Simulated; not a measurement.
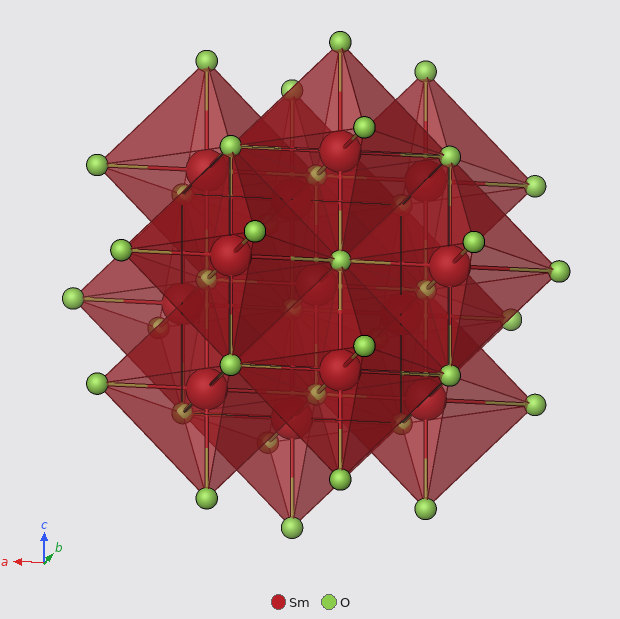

An orthographic polyhedral view of the structure, from a general direction. The edges of the conventional unit cell are marked. Some atoms of the next cells are drawn as well. Cell: a = 5.030 Å, b = 5.030 Å, c = 5.030 Å, α = 90.00°, β = 90.00°, γ = 90.00°.

What is this?

The solid is SmO. The lattice is face-centred cubic and the space group Fm-3m (No. 225). Prototype: rock salt (NaCl type). The cell holds 8 atoms (4 Sm, 4 O), Z = 4. The polyhedra are SmO6 octahedra; they share corners and edges. Sm bonds to six O in an octahedral arrangement at about 2.5 Å. O is coordinated by six Sm in an octahedral arrangement at about 2.5 Å. The bonds build a three-dimensional framework.

It derives from a structure type known for this compound. The cell was then set to another volume. A calculation with the program used it as input.

Run time: a run of the r2SCAN single point behind this (2 atoms in its input) needed 83 s of wall time on 2 threads of Intel Xeon Platinum 8259CL (Skylake/Cascade Lake), with a peak memory of 1.1 GiB. The host was shared, so the time is rough. The program was a development build.
